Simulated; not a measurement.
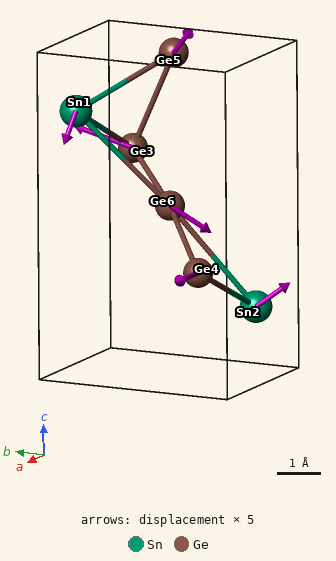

A relaxation of crystalline SnGe2 (a generated structure, set up in P1) (coarse preliminary run). The starting structure is drawn; purple arrows show the displacements (the part carried along by the change of the cell is left out), magnified 5 times.

Style: ball-and-stick. Shown: the cell of the calculation, from a free direction.

All numbers below come from DFT PBE, scalar-relativistic, plane waves, PAW.

The input:
```yaml
crystal:
  lattice:
    - [-3.7804286435, -0.0005075774, -0.0225030682]
    - [-0.0288441102, -0.0172065686, -4.8847761907]
    - [-0.0010151547, -7.8564747119, -0.0268478095]
  atoms:
    - { symbol: Sn, position: [0.4912741262, -0.0103461911, 0.7715443276] }
    - { symbol: Sn, position: [0.5182062973, 0.0279015611, 0.2356240775] }
    - { symbol: Ge, position: [0.9705373417, 0.5041597811, 0.7358250192] }
    - { symbol: Ge, position: [1.0387459198, 0.5177868972, 0.2619013661] }
    - { symbol: Ge, position: [0.4768626575, 0.4729860951, 0.9803471469] }
    - { symbol: Ge, position: [0.5043736575, 0.4875118567, 0.5147580628] }
basis:
  ecutwfc: 420
kpoints:
  mp_grid: { grid: [6, 4, 4] }
hamiltonian:
  xc: pbe
scf:
  occupations: { method: gaussian, width: 0.2 }
  lower_state_search: "off"
output:
  forces: true
  stress: true
  eigenvalues: true
relax:
  adjacent_minimum: "off"
  f_tol: 0.025
  max_steps: 60
  cell: { stress_tol: 0.25 }
```

Launched with:
```bash
dft run input.yaml --threads 1 --pin off --max-ram 2560MiB --backend cpu --events-out ev --progress --plain --runs-dir out
```

Which element moves most?

Answer. Germanium: up to 0.30 Å, against 0.20 Å for tin.

What happened in the run?

Answer. Ge3 moves most relative to the cell: 0.30 Å along [2 3 1]. By element the largest moves are Ge 0.30 Å, Sn 0.20 Å. Cell: a 3.780 → 3.800 Å (+0.5 %), b 4.885 → 5.069 Å (+3.8 %), c 7.857 → 7.613 Å (−3.1 %), α 89.6° → 89.7°, γ 89.3° → 90.0°. Volume +1.1 %. Near-neighbour distances that change, for instance: Sn2–Ge4 2.993 → 3.400 Å, Sn1–Ge5 3.002 → 3.381 Å, Ge4–Ge5 3.078 → 2.746 Å, Sn2–Ge4 (another image) 3.124 → 3.399 Å. Among the angles between lasting bonds that change: Ge5–Ge3–Ge6 174.9° → 156.8°, Ge3–Ge6–Ge4 174.0° → 156.9°, Ge5–Ge3–Ge6 172.9° → 156.8°. Within 0.06 Å the space group is P1 at the start and P-4m2 at the end; at a tighter tolerance it can be lower. The energy falls by 60.1 meV per atom in 5 accepted moves (6 points after the start). The largest force component goes from 0.82 to 0.011 eV/Å. Pressure: 1.88 GPa at the start and 0.05 GPa at the end. At 1 point the geometry stayed and the basis and grid were re-selected for the new cell (energy shift of 0.1 meV per atom at most each time).

Run time: the PBE cell relaxation behind this (6 atoms in its input) took 7.5 min on one thread of Intel Xeon at 2.5 GHz (Skylake/Cascade Lake), with a peak memory of 0.59 GiB. The host was shared, and the program was a development build.
